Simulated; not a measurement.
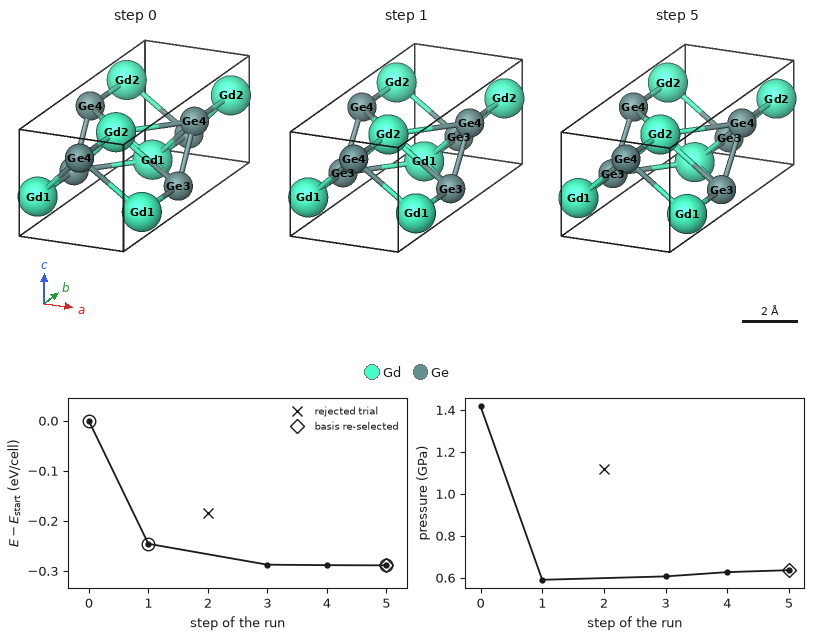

Frames of a relaxation of a crystal of GdGe (built on the CrB type) (coarse preliminary run), marked on the history of the run. Style: ball-and-stick. Shown: the conventional cell (2 times the calculation's cell), slightly off an axis. Lengths and directions refer to the drawn axes.

Level of theory: DFT PBE+U, scalar-relativistic, plane waves, PAW. Set-up: plane-wave cutoff 420 eV; k-point mesh 6 × 6 × 6; occupations gaussian; smearing width 0.05 eV; U Gd 6.0 eV; collinear spin; cell relaxed at fixed volume; force threshold 0.04 eV/Å; at most 40 steps.

**Describe the path.**

The largest moves relative to the cell, 0.20 Å, are those of Ge3 and Ge4. Ge3 goes along −b. By element the largest moves are Ge 0.20 Å, Gd 0.07 Å. The drawn cell changes at constant volume: a 4.165 → 4.341 Å (+4.2 %), b 11.007 → 10.841 Å (−1.5 %), c 4.104 → 3.999 Å (−2.6 %). Among the contacts that change: Ge3–Ge4 2.489 → 2.687 Å, Gd1–Ge3 3.200 → 3.018 Å, Gd1–Ge3 (another image) 3.105 → 3.237 Å, Gd1–Ge4 3.057 → 3.012 Å. The space group stays Cmcm (No. 63). The energy falls by 0.289 eV per cell of the calculation in 3 accepted moves (5 points after the start). Largest force component: 1.3 eV/Å at the start, 0.0065 eV/Å at the end. Pressure: 1.42 GPa at the start and 0.64 GPa at the end. The line search rejected the trial step at point 2 of the run, counted from 0. At 1 point the geometry stayed and the basis and grid were re-selected for the new cell (energy shift of 0.4 meV per cell of the calculation at most each time). Cost: 2.3 min on 2 threads of Arm Neoverse V2, on a shared host, peak memory 0.81 GiB. From step 0 to 1: Ge atoms move most (0.13 Å), energy −0.245 eV per cell of the calculation. From step 1 to 5: Ge atoms move most (0.07 Å), energy −43.0 meV per cell of the calculation.

```
step  E − E(0), meV/atom  largest force component, eV/Å  pressure, GPa                      note
   0                0.00                         1.3454           1.42                          
   1              -61.37                         0.4396           0.59                          
   2              -46.02                         0.7687           1.12                  rejected
   3              -71.80                         0.0438           0.61                          
   4              -72.04                         0.0066           0.63                          
   5              -72.14                         0.0065           0.64  same geometry, new basis
```
